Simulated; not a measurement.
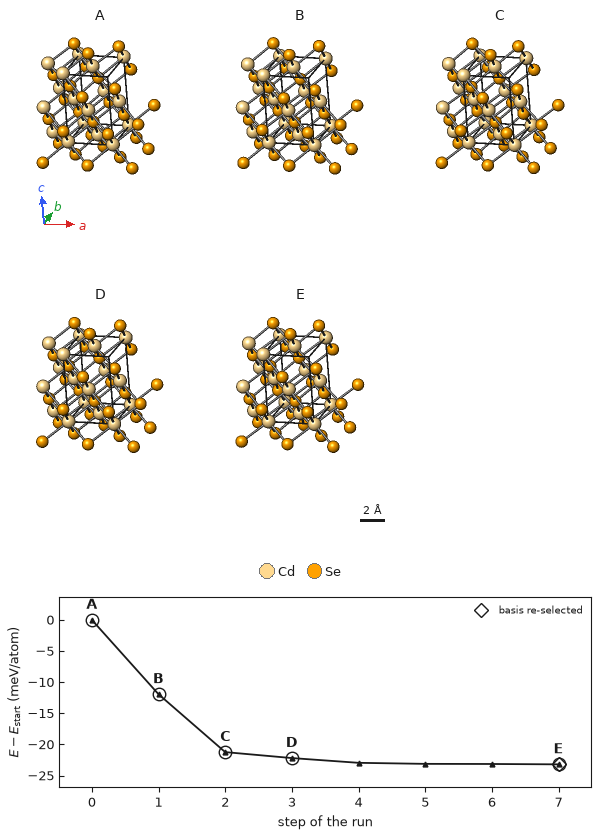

Frames of a relaxation of solid CdSe (built on the LiH-225 type type), marked on the history of the run. A ball-and-stick model of the cell of the calculation, reduced to other axes, seen slightly off an axis. Lengths and directions refer to the drawn axes.

Case: shaken.

Level of theory: DFT, PBEsol, plane waves, PAW.

The input:
```yaml
crystal:
  lattice:
    - [-0.03785764, 5.6169498754, 5.6031330507]
    - [5.6019638849, -0.1004271352, 5.6657025459]
    - [2.7434668796, 2.7822446225, 0.0073014952]
  atoms:
    - { symbol: Cd, position: [0.0032561051, -0.0123326687, 0.0105768124] }
    - { symbol: Se, position: [0.2591638629, 0.2447451873, 0.4571525853] }
    - { symbol: Cd, position: [-0.0035918592, 0.5023424503, -0.0071410979] }
    - { symbol: Se, position: [0.2468210709, 0.7452151295, 0.5052031961] }
    - { symbol: Cd, position: [0.4984451841, 0.0031256359, 0.0139478295] }
    - { symbol: Se, position: [0.7425356307, 0.2428746123, 0.5195882991] }
    - { symbol: Cd, position: [0.4980332331, 0.4958552917, -0.0137444441] }
    - { symbol: Se, position: [0.7349822468, 0.7609647513, 0.4924212257] }
kpoints:
  mp_grid: { grid: [6, 6, 6] }
hamiltonian:
  xc: pbesol
scf:
  occupations: { method: fermi_dirac, width: 0.05 }
relax:
  f_tol: 0.01
  cell: {}
  max_steps: 120
```

Launched with:
```bash
dft run input.yaml --threads 2 --pin off --max-ram 2211MiB --backend cpu --events-out ev --progress --plain --runs-dir out
```

> Describe the path.

Se8 moves most relative to the cell: 0.16 Å roughly along [−3 0 1]. Largest moves by element: Se 0.16 Å, Cd 0.10 Å. Cell: a 3.907 → 4.001 Å (+2.4 %), b 6.862 → 6.910 Å (+0.7 %), c 6.964 → 6.890 Å (−1.1 %), α 109.0° → 109.7°, β 90.3° → 90.0°, γ 90.6° → 90.0°. Volume +1.6 %. Among the contacts that change: Cd5–Se8 2.685 → 2.877 Å, Cd5–Se6 2.723 → 2.874 Å, Se4–Cd7 2.776 → 2.926 Å, Cd1–Se6 2.858 → 2.715 Å. Bond angles that change, for instance: Cd3–Se8–Cd5 93.2° → 86.4°, Se2–Cd1–Se8 174.5° → 180.0°, Se2–Cd5–Se8 94.1° → 88.7°. The space group (tolerance 0.01 Å) goes from P1 (No. 1) to P2_1/c (No. 14). Over 6 accepted moves (7 points after the start) the energy falls by 23.2 meV per atom. Largest force component: 0.84 eV/Å at the start, 0.00067 eV/Å at the end. The pressure goes from 1.32 to 0.00 GPa. At 1 point the geometry stayed and the basis and grid were re-selected for the new cell (energy shift of 0.1 meV per atom at most each time). Energy changes below include the shifts from bases selected anew. From step 0 to 1: Se6 moves most (0.20 Å), volume +1.7 %, energy −11.9 meV per atom. From step 1 to 2: Se2 moves most (0.20 Å), volume +0.2 %, energy −9.3 meV per atom. From step 2 to 3: Se2 moves most (0.20 Å), volume −1.1 %, energy −1.0 meV per atom. From step 3 to 7: Se atoms move most (0.12 Å), volume +0.8 %, energy −1.0 meV per atom.

```
step  E − E(0), meV/atom  largest force component, eV/Å  pressure, GPa  volume, Å³/atom                      note
   0                0.00                         0.8404           1.32           22.069                          
   1              -11.94                         0.5810          -0.22           22.433                          
   2              -21.24                         0.1182           0.16           22.473                          
   3              -22.19                         0.0236           0.22           22.233                          
   4              -22.96                         0.0367           0.02           22.453                          
   5              -23.13                         0.0064          -0.09           22.440                          
   6              -23.15                         0.0006           0.00           22.418                          
   7              -23.20                         0.0007           0.00           22.418  same geometry, new basis
```

The PBEsol relaxation behind this (8 atoms in its input) took 10 min of wall time on 2 threads of Arm Neoverse V1, with a peak memory of 1.4 GiB. The host was shared, so the time is rough. The program was a development build.
